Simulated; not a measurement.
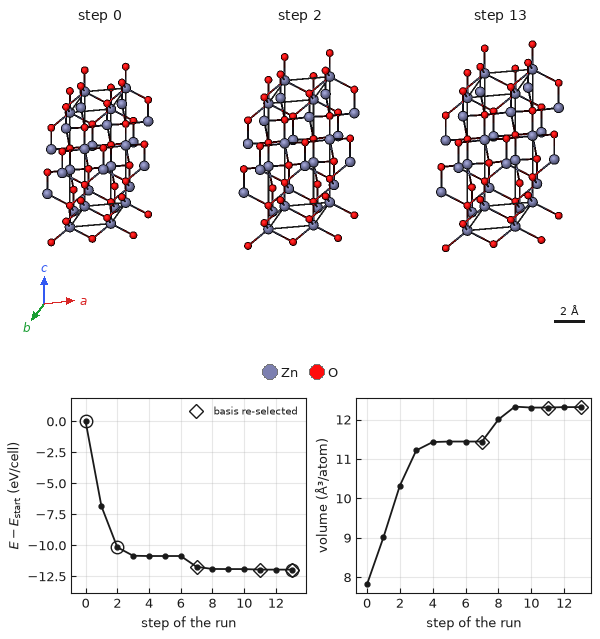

Frames of a relaxation of solid ZnO (built on the 4H polytype type), marked on the history of the run. A ball-and-stick model of the cell of the calculation, seen from a free direction.

These are results of DFT, PBE, plane waves, PAW, not measurements.

The input:
```yaml
crystal:
  lattice:
    - [2.8069519459, 0.0, 0.0]
    - [-1.403475973, 2.4308916924, 0.0]
    - [0.0, 0.0, 9.1675050554]
  atoms:
    - { symbol: Zn, position: [0.0, 0.0, 0.0] }
    - { symbol: Zn, position: [0.3333333333, 0.6666666667, 0.25] }
    - { symbol: Zn, position: [0.0, 0.0, 0.5] }
    - { symbol: Zn, position: [0.6666666667, 0.3333333333, 0.75] }
    - { symbol: O, position: [0.0, 0.0, 0.1875] }
    - { symbol: O, position: [0.3333333333, 0.6666666667, 0.4375] }
    - { symbol: O, position: [0.0, 0.0, 0.6875] }
    - { symbol: O, position: [0.6666666667, 0.3333333333, 0.9375] }
kpoints:
  mp_grid: { grid: [12, 12, 4] }
hamiltonian:
  xc: pbe
scf:
  occupations: { method: fermi_dirac, width: 0.02 }
relax:
  f_tol: 0.005
  cell: {}
```

Command:
```bash
dft run input.yaml --threads 2 --pin off --max-ram 20275MiB --backend cpu --events-out ev --progress --plain --runs-dir out
```

Q: What happens along the run?

A: The energy falls by 11.950 eV per cell of the calculation in 10 accepted moves (13 points after the start). The largest force component goes from 0.13 to 0.00051 eV/Å. Pressure: 160.75 GPa at the start and 0.00 GPa at the end. At 3 points the geometry stayed and the basis and grid were re-selected for the new cell (energy shift of 0.870 eV per cell of the calculation at most each time). The largest moves relative to the cell, 0.006 Å, are those of Zn1, Zn3, O5 and O7. O5 goes along +c. By element the largest moves are O 0.006 Å, Zn 0.006 Å. Cell: a = b 2.807 → 3.272 Å (+16.6 %), c 9.168 → 10.630 Å (+16.0 %). Volume +57.5 %. Some distances before and after: Zn1–O5 1.719 → 2.005 Å, Zn1–O8 1.719 → 1.999 Å. The space group stays P6_3mc (No. 186). Energy changes below include the shifts from bases selected anew. From step 0 to 2: volume +32.0 %, energy −10.148 eV per cell of the calculation. From step 2 to 13: volume +19.3 %, energy −1.802 eV per cell of the calculation.

```tsv
step	E − E(0), meV/atom	largest force component, eV/Å	pressure, GPa	volume, Å³/atom	note
0	0.00	0.1296	160.75	7.819	
1	-855.32	0.0456	78.87	9.011	
2	-1268.49	0.0145	27.99	10.324	
3	-1354.01	0.0302	4.90	11.221	
4	-1356.60	0.0255	0.28	11.432	
5	-1356.57	0.0186	0.00	11.445	
6	-1356.58	0.0004	0.00	11.445	
7	-1465.30	0.0038	11.16	11.445	same geometry, new basis
8	-1487.16	0.0081	3.44	12.004	
9	-1488.05	0.0059	-0.26	12.330	
10	-1488.25	0.0011	-0.01	12.307	
11	-1493.78	0.0010	0.12	12.307	same geometry, new basis
12	-1493.73	0.0005	0.00	12.318	
13	-1493.77	0.0005	0.00	12.318	same geometry, new basis
```

Timing: the PBE relaxation behind this (8 atoms in its input) took 76 s of wall time on 2 threads of AMD EPYC 7R13 (Zen 3), with a peak memory of 0.69 GiB. The host was shared with other jobs. The program was a development build.
